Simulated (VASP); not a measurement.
```
La P
1.0
     3.49483    0.00000   -3.49483
    -3.49483    3.49483    0.00000
     6.02904    6.02904    6.02904
La P
3 3
Direct
  0.66667 0.33333 0.32177
  0.33333 0.66667 0.65510
  0.00000 0.00000 0.98844
  0.00000 0.00000 0.26156
  0.66667 0.33333 0.59490
  0.33333 0.66667 0.92823
```

Space group R3m; a generated structure, not necessarily the stable one; changed on purpose from its base cell (epitaxial 111 strain +5.4%).

These are results of VASP 6.6.1, Kohn-Sham DFT of a periodic cell, r2SCAN, VASP PAW PBE potentials, recommended, not measurements.

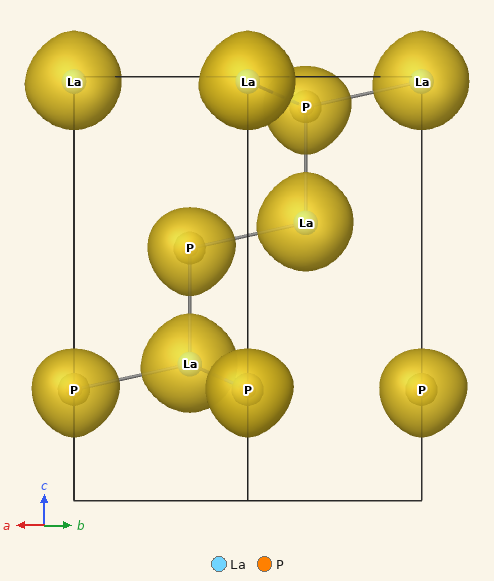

LaP. Isosurface of the valence charge density (pseudo) at 0.4 e/Å³ (yellow), seen along [110]. Sticks mark near contacts.

The density is the valence pseudo-density of a PAW calculation; it isn't the true density close to the nuclei.

What does this surface tell about the bonding?

At this value the density breaks into separate islands; it holds about 60 % of the electrons treated as valence. It bridges none of the near contacts. It is pinched off along the sampled La–P (2.85 Å) and La–P (2.92 Å) contacts. On the grid the lowest density along these lines, outside the cores, is 0.33 e/Å³ (La–P, 2.85 Å) and 0.28 e/Å³ (La–P, 2.92 Å).

The r2SCAN single point behind this (2 atoms in its input) needed 87 s on one MPI rank of Intel Xeon 6975P-C (Granite Rapids). The command was `mpirun -np 1 vasp_std > vasp.out`. The host was shared with other jobs, which can slow a run.
